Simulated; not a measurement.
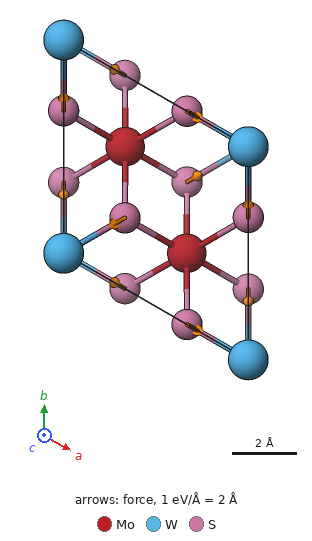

Starting geometry of a crystal of Mo₂WS₆ (built on the Li2ZrF6-162 type type) with the computed forces as orange arrows. Style: ball-and-stick. Shown: the cell of the calculation, along the c axis.

The calculation used DFT, PBEsol, plane waves, PAW.

The input:
```yaml
crystal:
  lattice:
    - [6.70537122, 0.0, 0.0]
    - [-3.35268561, 5.80702182, 0.0]
    - [0.0, 0.0, 6.29228719]
  atoms:
    - { symbol: Mo, position: [0.66666667, 0.33333333, 0.5] }
    - { symbol: Mo, position: [0.33333333, 0.66666667, 0.5] }
    - { symbol: W, position: [0.0, 0.0, 0.0] }
    - { symbol: S, position: [0.0, 0.33182832, 0.25780369] }
    - { symbol: S, position: [0.66817168, 0.66817168, 0.25780369] }
    - { symbol: S, position: [0.0, 0.66817168, 0.74219631] }
    - { symbol: S, position: [0.66817168, 0.0, 0.74219631] }
    - { symbol: S, position: [0.33182832, 0.33182832, 0.74219631] }
    - { symbol: S, position: [0.33182832, 0.0, 0.25780369] }
kpoints:
  mp_grid: { grid: [6, 6, 4] }
hamiltonian:
  xc: pbesol
scf:
  occupations: { method: fermi_dirac, width: 0.03 }
relax:
  f_tol: 0.01
  cell: {}
  max_steps: 120
```

Run as
```bash
dft run input.yaml --threads 4 --pin off --max-ram 4608MiB --backend cpu --events-out ev --progress --plain --runs-dir out
```

What follows when this structure is relaxed?

It isn't relaxed: the largest force vector, on S atoms, is 0.54 eV/Å. Measured relative to the changing cell, the final displacements run against the starting forces (cosine between the two patterns −0.83). Over 7 accepted moves (8 points after the start) the energy falls by 10.127 eV per cell of the calculation. The largest force component goes from 0.46 to 0.00077 eV/Å. Pressure: −24.66 GPa at the start and 0.00 GPa at the end. The SCF was repeated once at an unchanged geometry on a basis and grid sized afresh for the cell, which shifted the energy by 4.5 meV per cell of the calculation at most. The largest moves relative to the cell, 0.081 Å, are those of S4, S5, S6, S7, S8 and S9. S7 goes along +c. Mo and W stay in place. Cell: a = b 6.705 → 5.766 Å (−14.0 %), c 6.292 → 5.481 Å (−12.9 %). Volume −35.6 %. Some distances before and after: W3–S4 2.754 → 2.327 Å, Mo1–S4 2.709 → 2.388 Å. Bond angles that change, for instance: Mo1–S6–Mo2 91.2° → 88.4°, S4–Mo2–S6 88.8° → 91.6°, S4–Mo2–S5 91.5° → 88.8°. The space group stays P-31m (No. 162).

Cost: the PBEsol relaxation behind this (9 atoms in its input) took 1.9 min on 4 threads of Intel Xeon at 2.5 GHz (Skylake/Cascade Lake), with a peak memory of 0.8 GiB. The host was shared with other jobs. The program was a development build.
